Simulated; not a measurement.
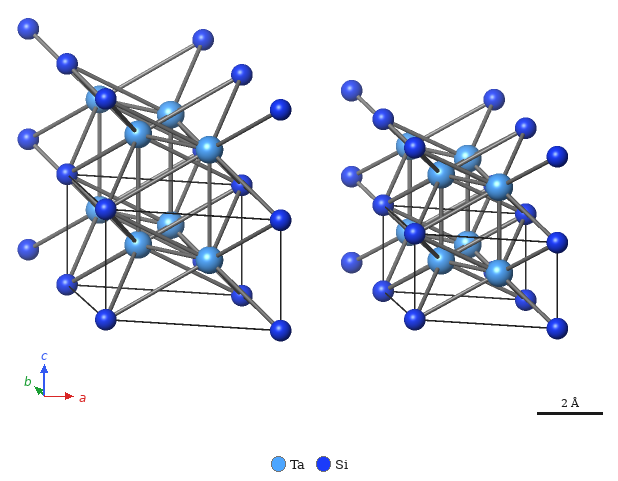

Two geometries of a crystal of Ta$_{2}$Si (a generated structure, set up in P6/mmm) (coarse preliminary run), drawn at one scale. One is the start of a relaxation, the other its converged end. Style: ball-and-stick. Shown: the cell of the calculation, repeated 1 × 2 × 2 with one cell outlined, slightly off an axis.

The calculation used an electronic-structure code, DFT PBE, scalar-relativistic, plane waves, PAW. (plane-wave cutoff 420 eV; k-point mesh 6 × 6 × 6; occupations gaussian; smearing width 0.1 eV; no spin polarisation; cell and atoms relaxed; force threshold 0.04 eV/Å; at most 70 steps)

Question: Which geometry has the lower energy?

Answer: The right one is the relaxed one. The atoms keep their places relative to the cell (all moves are under 0.005 Å). The volume changes by −48.3 %, with a = b 5.723 → 4.665 Å (−18.5 %), c 3.508 → 2.731 Å (−22.1 %). Near-neighbour distances that change, for instance: Ta–Ta 3.508 → 2.731 Å, Si–Si 3.508 → 2.731 Å, Si–Ta 3.741 → 3.020 Å, Ta–Ta 3.304 → 2.693 Å. The space group stays P6/mmm (No. 191). Over 6 accepted moves (7 points after the start) the energy falls by 6.897 eV per cell of the calculation. All forces vanish by symmetry, so only the cell relaxes. The pressure goes from −24.99 to −0.31 GPa. At 1 point the geometry stayed and the basis and grid were re-selected for the new cell (energy shift of 1.9 meV per cell of the calculation at most each time). Cost: 24 s on 1 thread of Arm Neoverse V1 (shared host), peak memory 0.36 GiB.
